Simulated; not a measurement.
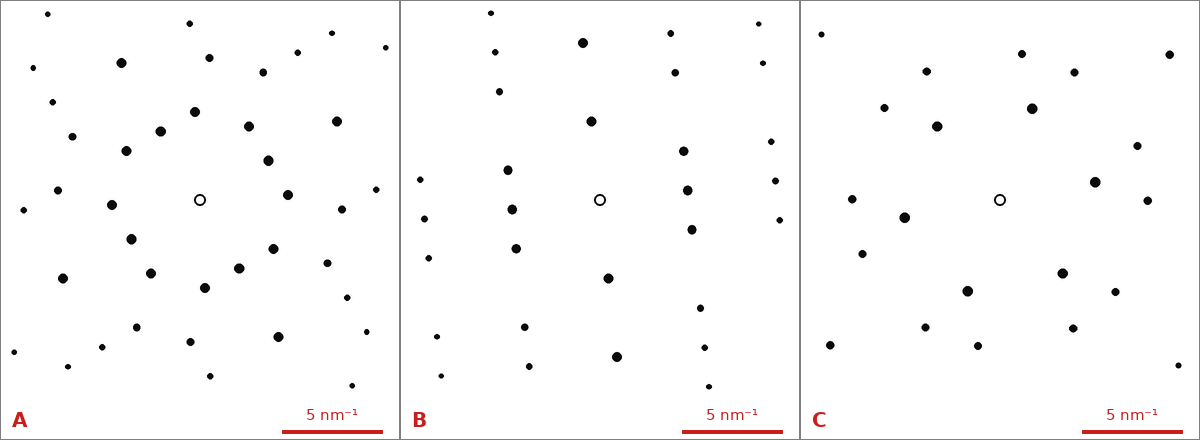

Computed electron diffraction patterns, 120 kV, single scattering only, B = 0.5 Å².

All three come from Mo, space group Pm-3n (No. 223), a = 5.07 Å. Structure: coordinates from a relaxation with DFT, RPBE, plane waves (420 eV) with PAW, scalar-relativistic; the starting structure was generated, so it need not be a known form of this composition.

Assign the zone axes [001], [111], [210] to A, B and C.

A is [001]: square net of 1 0 0 (itself extinct) at d = 5.07 Å and 0 1 0 (itself extinct) at d = 5.07 Å, at 90.0°. B is [210]: rectangular net of 0 0 1 (itself extinct) at d = 5.07 Å and 1 -2 0 at d = 2.27 Å, at 90.0°. C is [111]: hexagonal net of -1 0 1 (itself too weak to see) at d = 3.58 Å and 0 -1 1 (itself too weak to see) at d = 3.58 Å, at 60.0°.

Time and hardware: the RPBE relaxation behind this (8 atoms in its input) took 12 s of wall time on 4 threads of Arm Neoverse N1, with a peak memory of 0.52 GiB. The host was shared with other jobs. The program was a development build.
